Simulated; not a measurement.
System: W (space group Fm-3m).

Method: plane-wave DFT, scalar-relativistic PAW made under PBE with cores redone for the functional, no dispersion; the given relaxed cell is scaled uniformly, energy at zero smearing counts from the unscaled cell, pressure at the given Fermi-Dirac smearing is positive in compression. All runs: no spin polarisation.

wave cutoff 420 eV; smearing width 0.1 eV; k mesh 15×15×15.

V(given) differs: LDA 15.69 Å³/atom, PBEsol 15.99 Å³/atom.

Describe the result: the energy change per atom against V/V(given), with one curve for each functional. The cases: LDA; PBEsol.

The fitted equilibrium volumes, smallest first, are LDA 15.65, PBEsol 15.96 Å³/atom. The fitted bulk moduli, smallest first, are PBEsol 301, LDA 314 GPa.

LDA:
| V/V(given) | energy change per atom (meV) |
| --- | --- |
| 0.88 | 264 |
| 0.92 | 106 |
| 0.96 | 23 |
| 1.00 | 0 |
| 1.04 | 26 |
| 1.08 | 91 |
| 1.12 | 189 |

PBEsol:
| V/V(given) | energy change per atom (meV) |
| --- | --- |
| 0.88 | 258 |
| 0.92 | 104 |
| 0.96 | 23 |
| 1.00 | 0 |
| 1.04 | 25 |
| 1.08 | 89 |
| 1.12 | 184 |

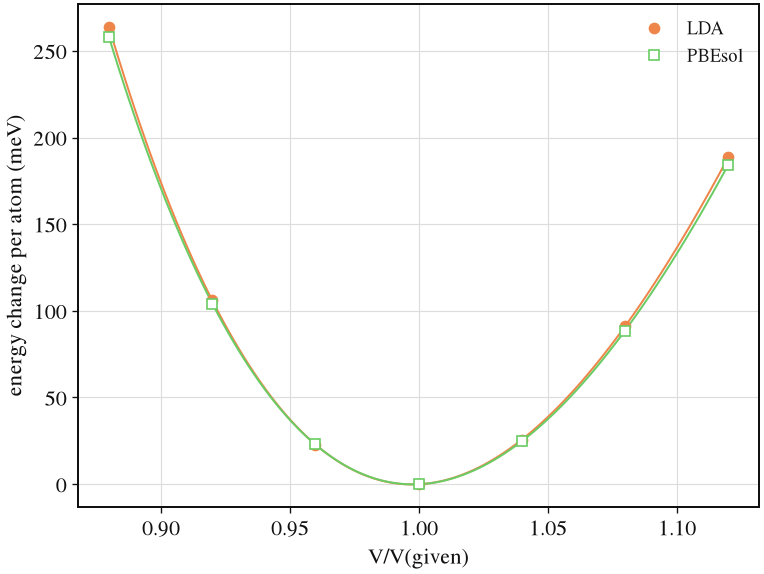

Cost: 14 timed runs behind this took 0.7 to 0.92 s of wall time each (median 0.81 s), on 2 threads (processor not recorded). The program was a development build.
